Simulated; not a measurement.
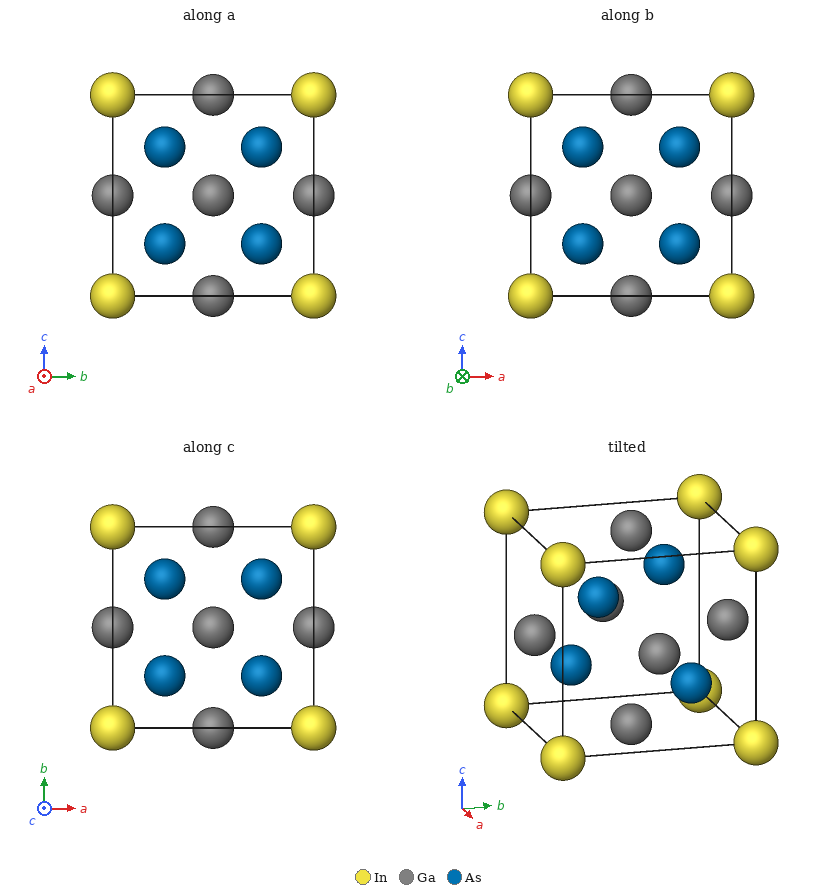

The structure above is drawn in spheres-only style and viewed along the a axis, along the b axis, along the c axis and slightly off an axis. Lines trace the edges of the conventional unit cell.

Lattice parameters: a = 5.858 Å, b = 5.858 Å, c = 5.858 Å, α = 90.00°, β = 90.00°, γ = 90.00°. Put a along x and b in the xy plane.

From the views, write a POSCAR file, with free fractional coordinates to two decimals.

Answer.
```
In Ga As
1.0
     5.858    0.000    0.000
     0.000    5.858    0.000
     0.000    0.000    5.858
In Ga As
1 3 4
Direct
  0.00 0.00 0.00
  0.50 0.00 0.50
  0.50 0.50 0.00
  0.00 0.50 0.50
  0.26 0.74 0.74
  0.26 0.26 0.26
  0.74 0.74 0.26
  0.74 0.26 0.74
```

The structure comes from a structure type filled with these elements by a generator (whether the compound takes this form wasn't checked). Earlier steps of the study may have refined or changed the cell and positions. It was run through an electronic-structure code as a DFT input.

The PBE single point behind this (8 atoms in its input) took 4.3 min of wall time on one thread of Intel Xeon at 2.7 GHz, with a peak memory of 0.97 GiB. The host was shared, and the program was a development build.
